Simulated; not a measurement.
**BN: band-structure calculation**

The run: band-structure calculation of BN (2 atoms in the cell). Method and program: DFT, PBE, PAW with the program's default frozen-core files, scalar-relativistic, no spin polarisation.

It belongs to a series of runs on one base structure; here: volume scaled by 1, PAW files. Figures and captions count atoms from 1; the log counts them from 0 in places.

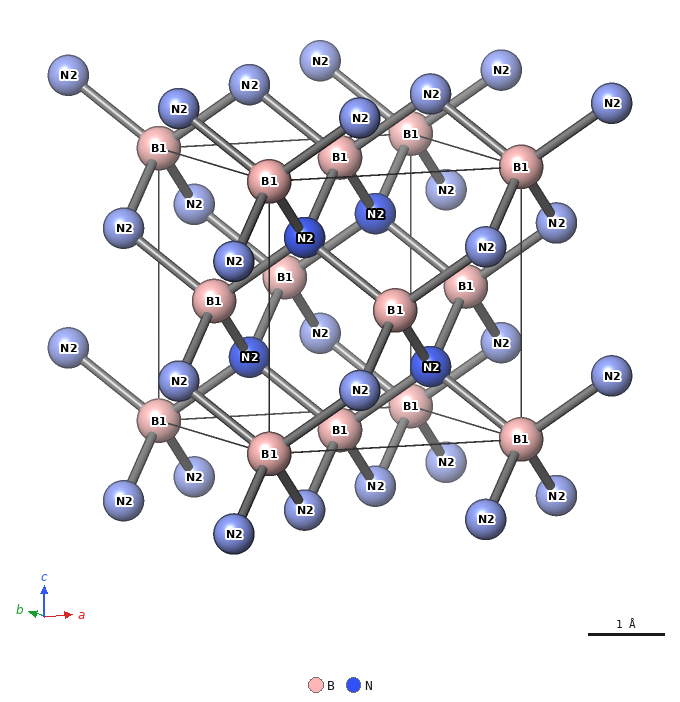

Fig. 1: The structure as given in the input (ball-and-stick view of the cell 4 times as large as that of the calculation, set on its symmetry axes, seen slightly off an axis; neighbours outside the cell are drawn fainter; atoms are numbered from 1 in the order of the input). Near neighbours in the crystal (not all of them lie inside the picture): B has 4 N at 1.57 Å; N has 4 B at 1.57 Å.

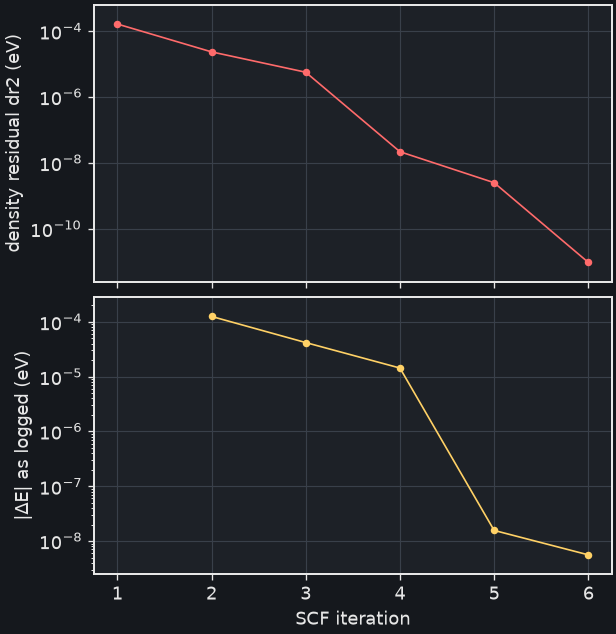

Fig. 2: Convergence of the self-consistent field: density residual dr2 and size of the energy change against the SCF iteration. The residual falls at every step.

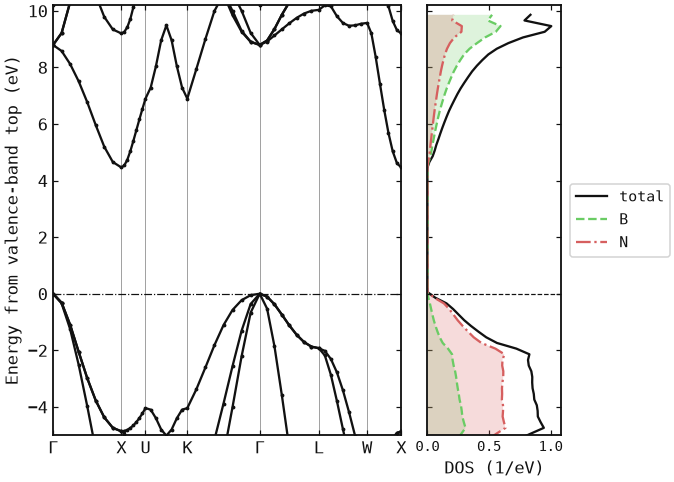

Fig. 3: Band structure along Γ–X–U–K–Γ–L–W–X and density of states (projected on Löwdin-orthogonalised atomic shells), with energies from the valence-band top. There is a gap of 4.46 eV on this path, indirect, from Γ to X.

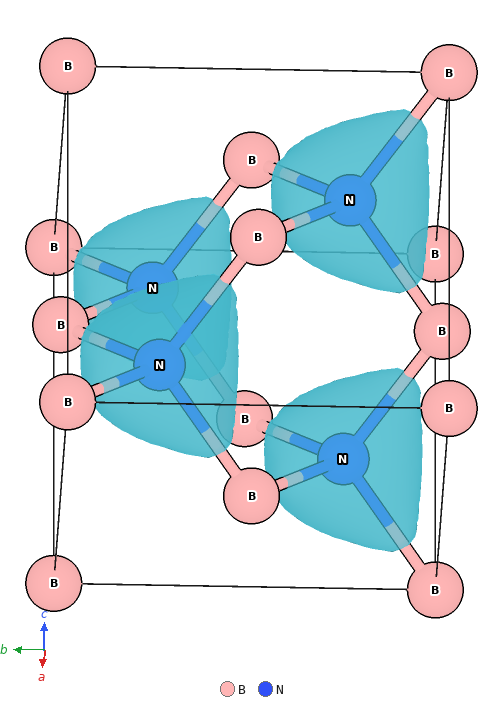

Fig. 4: Isosurface of the valence pseudo-density at 1 e/Å³ (cyan), seen at an oblique angle. Sticks mark near contacts. The outline is the cell set on symmetry axes. At this value the density breaks into separate islands; it holds about 50 % of the electrons treated as valence. On the grid the lowest density along these lines, outside the cores, is 1.2 e/Å³ (B–N, 1.57 Å). The plotted fields are those of the smooth pseudo-waves, so they aren't physical inside the PAW spheres.

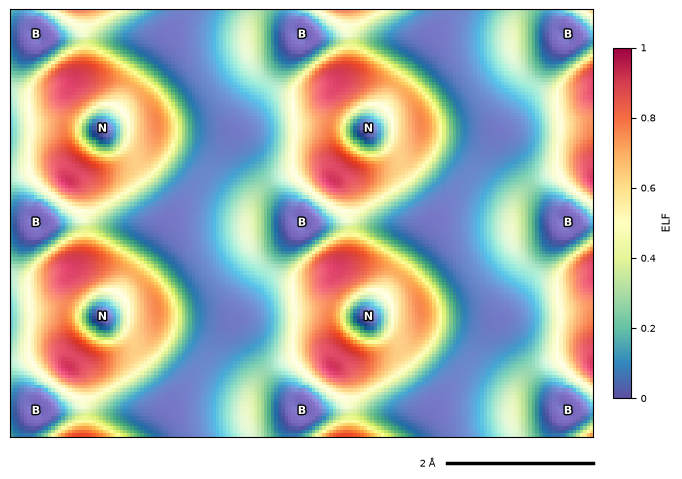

Fig. 5: Electron localisation function on the (110) plane of the conventional cell. Atoms in the plane: B and N.

The input that produced these results follows, with the program's output.

The input:
```yaml
crystal:
  lattice:
    - [0.0, 1.8123519188, 1.8123519188]
    - [1.8123519188, 0.0, 1.8123519188]
    - [1.8123519188, 1.8123519188, 0.0]
  atoms:
    - { symbol: B, position: [0.0, 0.0, 0.0] }
    - { symbol: "N", position: [0.25, 0.25, 0.25] }
kpoints:
  mp_grid: { grid: [15, 15, 15] }
  band_path:
    path:
      - [0.0, 0.0, 0.0]
      - [-0.5, -0.5, 0.0]
      - [-0.375, -0.375, 0.25]
      - [-0.375, 0.0, 0.375]
      - [0.0, 0.0, 0.0]
      - [0.0, 0.0, 0.5]
      - [-0.5, -0.25, 0.25]
      - [-0.5, -0.5, 0.0]
    npoints: 8
scf:
  occupations: { method: fermi_dirac, width: 0.05 }
hamiltonian:
  xc: pbe
  pseudopotentials: { kind: paw }
output:
  forces: true
  stress: true
  eigenvalues: true
  populations: true
  dos: { projected: true, de: 0.2, e_range: [-14, 8] }
  write_density: true
  write_potential: true
  elf: true
  volumetric_format: npy
```

Launched with:
```bash
dft run input.yaml --threads 1 --pin off --max-ram 2048MiB --backend cpu --events-out ev --progress --plain --runs-dir out
```

Output:
```
Engine: dft, x86_64-unknown-linux-gnu
Pseudopotentials: kind: paw
Pseudopotential: B, paw, valence charge 3, recommended cutoff 420 eV (normal), B.paw
Pseudopotential: N, paw, valence charge 5, recommended cutoff 420 eV (normal), N.paw
Functional definition: PBE
  parameter kappa = 0.804
  parameter beta = 0.06672455060314922
  exchange = pbe_x(kappa = kappa, mu = beta*pi^2/3)
  correlation = pbe_c(beta = beta)
Crystal: 2 atoms, lattice volume = 11.906 Å³
Basis set: ecut = 420 eV, 259 PW (Γ), exchange–correlation on 36×36×36 points (8 copies of the dense FFT grid, shifted against one another)
Bands: 8, of which v1, the nominal top of the filled ones, is band 4 counted from 1 (3 counted from 0)
Symmetry: 24 space group operations
Space group: F-43m (ITA 216), of the structure as read, at distance tolerance 2.3e-5 Å
k-points: 120 of 3375 (time reversal used)
Non-local potential: B, projectors of the file, l = 0: 2, l = 1: 2, l = 2: 1
Non-local potential: N, projectors of the file, l = 0: 2, l = 1: 2, l = 2: 1
PAW form: soft (Blöchl's): semilocal exchange-correlation on the pseudo side does not see the compensation charge
PAW one-centre angular grid: B, 110 points (default); XC on 64 Gauss nodes
PAW one-centre angular grid: N, 110 points (default); XC on 64 Gauss nodes
Initial density: superposition of atomic densities (neutral atoms: chi_scale 0, normalization atom), corrected by the library's trained network
Initial wavefunctions: pseudopotential atomic-orbital guess
Functional: x = pbe(κ = 0.804, μ = 0.2195149727645171), c = pbe(β = 0.06672455060314922)
SCF iter   1: F=—  HF=-542.275641 eV  |F-HF|=—  |Δ(HF+E_count)|=         —  Δρ=1.60e-3  dr2=1.63e-4  ethr=1.77e-3  ⟨swp⟩=4.3  Hψ=6096  notcnv=0
preconditioner: auto → none  [insulator: Δε(μ)=4.523 eV  Ē_g=19.897 eV  σ=0.050 eV  W_gap=1.00  n_scr=0 (ndim 8)  ℏωp=30.4 eV  f_vac=0.000  D(μ)=0.00/eV (n_scr^D=0)  ε∞_Penn≈3.3]
SCF iter   2: F=—  HF=-542.275766 eV  |F-HF|=—  |Δ(HF+E_count)|=   1.25e-4  Δρ=8.32e-4  dr2=2.33e-5  ethr=2.04e-6  ⟨swp⟩=2.1  Hψ=2390  notcnv=0
SCF iter   3: F=—  HF=-542.275808 eV  |F-HF|=—  |Δ(HF+E_count)|=   4.17e-5  Δρ=3.71e-4  dr2=5.63e-6  ethr=2.91e-7  ⟨swp⟩=2.1  Hψ=1376  notcnv=0
iter 4 did not close the SCF: its close was put off for the readings that it lacked (scf_convergence_deferred on its scf_iter line)
SCF iter   4: F=-542.275822 eV  HF=-542.275822 eV  |F-HF|=1.60e-8  |Δ(HF+E_count)|=   1.43e-5  Δρ=2.41e-5  dr2=2.19e-8  ethr=7.03e-8  ⟨swp⟩=2.3  Hψ=1396  notcnv=0
iter 5 did not close the SCF: its close was put off for the readings that it lacked (scf_convergence_deferred on its scf_iter line)
SCF iter   5: F=-542.275822 eV  HF=-542.275822 eV  |F-HF|=4.97e-9  |Δ(HF+E_count)|=   1.56e-8  Δρ=9.03e-6  dr2=2.52e-9  ethr=2.74e-10  ⟨swp⟩=1.9  Hψ=1191  notcnv=0
SCF iter   6: F=-542.275822 eV  HF=-542.275822 eV  |F-HF|=1.07e-11  |Δ(HF+E_count)|=   5.59e-9  Δρ=4.35e-7  dr2=9.64e-12  ethr=3.15e-11  ⟨swp⟩=4.3  Hψ=4283  notcnv=0
SCF 1 converged in 6 iterations: F = -542.275822 eV  dr2 = 9.64e-12
  greatest PAW one-centre occupation: 0.786 electrons in one spin orbital (limit 2), on the N atom at site 1 (counted from 0), in its partial waves of l = 0
NSCF: frozen V_eff on 57 k-points
SCF converged after 6 iterations
Free energy (F): -542.275822 eV
Harris-Foulkes:  -542.275822 eV  (|F-HF|=1.07e-11)
Internal energy: -542.275822 eV  (E = F + TS)
E sigma→0 (E₀):  -542.275822 eV
Fermi energy:    13.309342 eV
--- Per-component energies (eV) ---
  E_band       = 25.733338
  E_kinetic    = 185.141960
  E_local      = -176.091499  (includes V_loc(G=0)·N_el)
  E_nonlocal   = 56.516181
  E_hartree    = 49.317174
  E_xc         = -93.329831
  E_vxc        = -116.077029  (∫ρ·V_xc dr)
  E_paw        = -206.404707  (= ΣΔE_a)
  E_vpaw       = -22.390721  (= ΣTr[D̂ρ^β])
  E_aug_tail   = 0.000103  (compensation charges beyond the density's cutoff)
  E_ewald      = -357.425204
  E_smearing   = -0.000000  (= −TS)
  E_closure    = 0.000000  (closes the sum)
  Σ components = -542.275822   (vs F -542.275822, Δ=0.00e0)
--- Forces (eV/Å), atoms counted from 1 ---
  atom   1  B      0.00000000    -0.00000000    -0.00000000
  atom   2  N     -0.00000000    -0.00000000    -0.00000000
  max |Σ_I F_I| component: 6.38e-16 eV/Å
--- Stress (GPa, compression-positive) ---
       -0.006934      -0.000000      -0.000000
        0.000000      -0.006934       0.000000
       -0.000000       0.000000      -0.006934
  P = ⅓ Tr σ = -0.0069 GPa (-0.069 kbar)
--- Band table (eV; the first three rows and the last of 120) ---
  k-point 0: bands = ["-9.0900", "11.0506", "11.0506", "11.0506", "19.8429", "19.8429", "19.8429", "21.2423"]
  k-point 1: bands = ["-8.9824", "10.4534", "10.9343", "10.9343", "19.9789", "20.0205", "20.0205", "21.6166"]
  k-point 2: bands = ["-8.6619", "8.9715", "10.6293", "10.6293", "20.2095", "20.4732", "20.4732", "22.5873"]
  k-point 119: bands = ["-3.2973", "3.3951", "3.9103", "5.0898", "20.4585", "24.0941", "25.3848", "26.1228"]
--- Löwdin populations: 2 sites ---
  site symbol       q [e]
     0      B      2.6895
     1      N      5.2822
  spilling = 0.003536 (of n_electrons = 8.000000)
```

File v_z.tsv:
```
# z_ang	v_es[eV]	v_tot[eV]
# format = dft-planar-average/11
# xc	pbe
# density_cutoff_ev	1680
# datasets	B=:simpson_from_first_knot:soft	N=:simpson_from_first_knot:soft
# lattice	0.000000000	1.812351919	1.812351919
# lattice	1.812351919	0.000000000	1.812351919
# lattice	1.812351919	1.812351919	0.000000000
# sites	2
# site	5	0.000000000	0.000000000	0.000000000
# site	7	0.906175959	0.906175959	0.906175959
0.000000	-3.853558e0	-1.799462e1
0.142392	-5.711973e0	-2.050328e1
0.284784	-6.662114e0	-2.178724e1
0.427175	-6.456153e0	-2.162961e1
0.569567	-5.099091e0	-2.007994e1
0.711959	-2.878844e0	-1.745991e1
0.854351	-1.595246e-1	-1.414091e1
0.996743	2.827097e0	-1.038968e1
1.139135	5.903728e0	-6.458152e0
1.281526	8.668096e0	-2.827814e0
1.423918	1.056033e1	-1.773602e-1
1.566310	1.122051e1	9.815224e-1
1.708702	1.062400e1	5.451368e-1
1.851094	9.004752e0	-1.224616e0
1.993485	6.565157e0	-4.066760e0
2.135877	3.776391e0	-7.499805e0
2.278269	1.111463e0	-1.106013e1
2.420661	-1.456745e0	-1.466405e1
```

Summary:

```json
{"quantity": "outcome", "value": "converged"}
{"quantity": "space group (tolerance 0.01 Å)", "value": "F-43m (216)"}
{"quantity": "electrons treated", "value": "8"}
{"quantity": "free energy", "value": "−542.2758 eV"}
{"quantity": "Fermi energy", "value": "13.309 eV"}
{"quantity": "gap on the k-point mesh", "value": "4.52 eV"}
{"quantity": "pressure", "value": "−0.01 GPa"}
{"quantity": "largest force (length of the vector)", "value": "under 0.001 eV/Å"}
{"quantity": "hardware", "value": "1 thread of Intel Xeon (Granite Rapids), 64 GiB of memory available, shared host"}
{"quantity": "wall time", "value": "1.2 s"}
{"quantity": "peak memory", "value": "0.33 GiB"}
```
